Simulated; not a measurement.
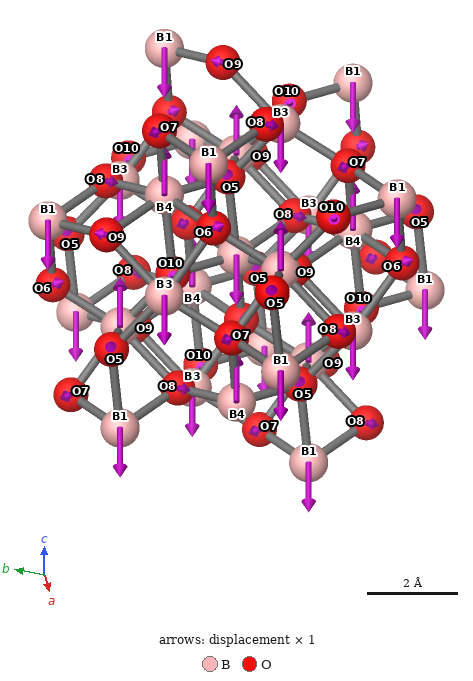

This is a relaxation of a crystal of B$_{2}$O$_{3}$ (built on the Al2O3-167 type type). The starting structure is drawn; purple arrows show the displacements (the part carried along by the change of the cell is left out), at their true length.

A ball-and-stick model of the atoms within 5.0 Å of the atom that moves most (axes of the conventional cell (3 times the calculation's cell)), seen from a free direction. Lengths and directions refer to the drawn axes.

These are results of DFT, PBEsol, plane waves, PAW, not measurements.

The input:
```yaml
crystal:
  lattice:
    - [2.27897809, 1.31576861, 4.14727497]
    - [-2.27897809, 1.31576861, 4.14727497]
    - [0.0, -2.63153722, 4.14727497]
  atoms:
    - { symbol: B, position: [0.147904, 0.147904, 0.147904] }
    - { symbol: B, position: [0.352096, 0.352096, 0.352096] }
    - { symbol: B, position: [0.647904, 0.647904, 0.647904] }
    - { symbol: B, position: [0.852096, 0.852096, 0.852096] }
    - { symbol: O, position: [0.9438545, 0.5561455, 0.25] }
    - { symbol: O, position: [0.4438545, 0.75, 0.0561455] }
    - { symbol: O, position: [0.5561455, 0.25, 0.9438545] }
    - { symbol: O, position: [0.25, 0.9438545, 0.5561455] }
    - { symbol: O, position: [0.75, 0.0561455, 0.4438545] }
    - { symbol: O, position: [0.0561455, 0.4438545, 0.75] }
kpoints:
  mp_grid: { grid: [6, 6, 6] }
hamiltonian:
  xc: pbesol
scf:
  occupations: { method: fermi_dirac, width: 0.03 }
relax:
  f_tol: 0.01
  cell: {}
  max_steps: 120
```

Launched with:
```bash
dft run input.yaml --threads 4 --pin off --max-ram 4608MiB --backend cpu --events-out ev --progress --plain --runs-dir out
```

**Atoms of which element are displaced furthest, and by how much?**

Boron: up to 1.25 Å, against 0.32 Å for oxygen.

**What happened in the run?**

The largest moves relative to the cell, 1.25 Å, are those of B1, B2, B3 and B4. B1 goes along −c. Largest moves by element: B 1.25 Å, O 0.32 Å. Cell: a = b 4.558 → 4.375 Å (−4.0 %), c 12.442 → 19.536 Å (+57.0 %). Volume +44.6 %. Near-neighbour distances that change, for instance: B1–O5 1.887 → 3.641 Å, B1–O10 1.777 → 1.371 Å. Among the angles between lasting bonds that change: O5–B4–O7 101.1° → 120.0°, B3–O8–B4 120.4° → 134.3°. The space group stays R-3c (No. 167). After 35 accepted moves (45 points after the start) the energy has fallen by 12.979 eV per cell of the calculation. The largest force component goes from 0.77 to 0.0082 eV/Å. Pressure: −56.53 GPa at the start and 0.00 GPa at the end. The line search rejected the trial step at point 35 of the run, counted from 0. At 9 points the geometry stayed and the basis and grid were re-selected for the new cell (energy shift of 0.474 eV per cell of the calculation at most each time). Cost: 54 s on 4 threads of Arm Neoverse V2, on a shared host, peak memory 0.51 GiB.
